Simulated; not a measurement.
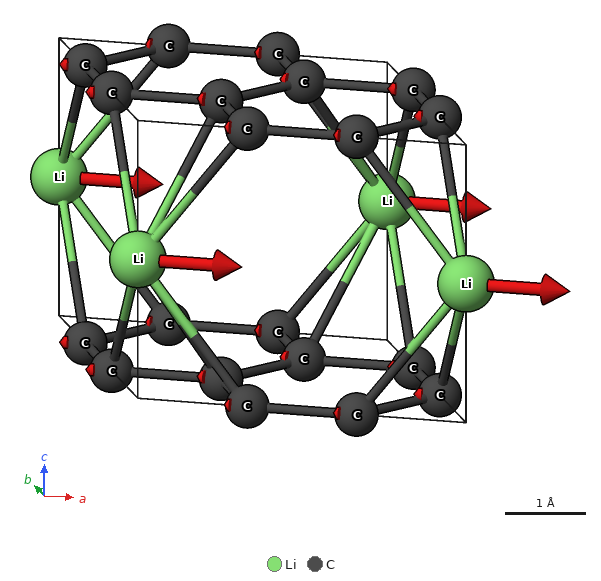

The lowest optical mode of crystalline LiC6 (a generated structure), space group P6/mmm (No. 191), at the zone centre. The red arrows give the relative displacements of the atoms. A ball-and-stick model of the cell of the calculation, seen slightly off an axis.

Level of theory: DFT PBE+D3(BJ), scalar-relativistic, plane waves, PAW. (plane-wave cutoff 420 eV; k-point mesh 12 × 12 × 10; occupations fermi dirac; smearing width 0.15 eV; no spin polarisation)

The frequencies depend somewhat on the k-mesh and the smearing.

Is this crystal at a minimum with respect to the drawn distortion?

Answer. Yes: this softest mode has a real frequency, and so have all others here. That speaks for this wave vector alone: the rest of the zone wasn't checked in this run. This is the E₁u mode (doubly degenerate; one member of the set is drawn) at 232 cm⁻¹, the lowest optical level, infrared-active by symmetry. The Li sublattice moves against the C sublattice, along a; the kinetic energy is shared as Li 91 %, C 9 %. The crystal is a metal, so free carriers screen the infrared response.

Run time: the PBE+D3(BJ) phonon run behind this needed 4.7 min on one thread of Arm Neoverse N1, with a peak memory of 1.3 GiB. Launch command: `dft run input.yaml --threads 1 --pin off --max-ram 2048MiB --backend cpu --events-out ev --progress --plain --runs-dir out`. The host was shared, and the program was a development build.
